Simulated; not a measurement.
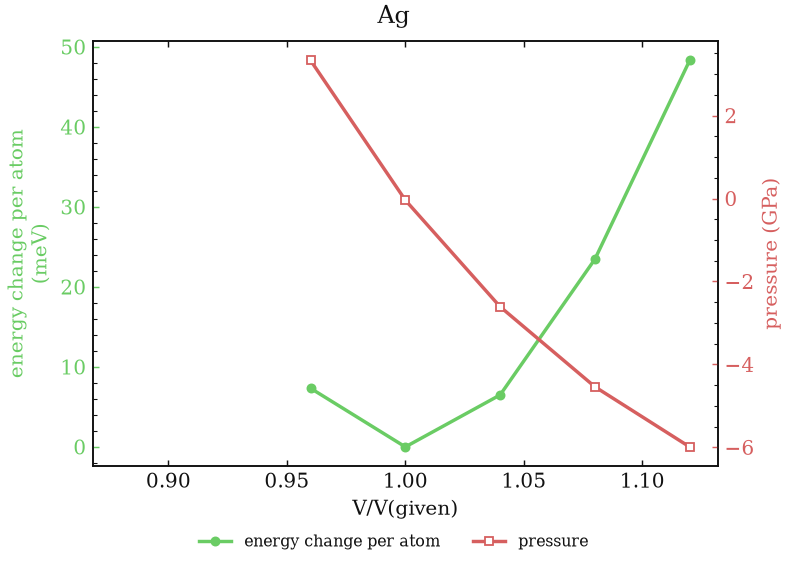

The figure shows the energy change per atom and pressure against V/V(given) for Ag, space group P6_3/mmc (No. 194).

The given structure:
```
CELL_PARAMETERS angstrom
2.99196 0.00000 0.00000
-1.49598 2.59112 0.00000
0.00000 0.00000 4.83840
ATOMIC_POSITIONS crystal
Ag 0.33333 0.66667 0.25000
Ag 0.66667 0.33333 0.75000
```

Computed with an electronic-structure code: plane-wave DFT, scalar-relativistic PAW made under PBE with cores redone for the functional, no dispersion; the given relaxed cell is scaled uniformly, energy at zero smearing counts from the unscaled cell, pressure at the given Fermi-Dirac smearing is positive in compression. Level: RPBE, no spin polarisation.

```tsv
setting	value
wave cutoff	420 eV
smearing width	0.1 eV
k mesh	14×14×8
```

V(given) is 18.75 Å³/atom.

The points at V/V(given) 0.88 and 0.92 are left out of the plot. What values does the calculation give there?

```tsv
V/V(given)	energy change per atom (meV)	pressure (GPa)
0.88	82.29	13.57
0.92	32.87	7.76
```

Timing: 7 timed runs behind this (RPBE equation of state; inputs of 2 atoms) needed 1.6 to 2.7 s of wall time each (median 1.9 s), on 2 threads (processor not recorded). The program was a development build.
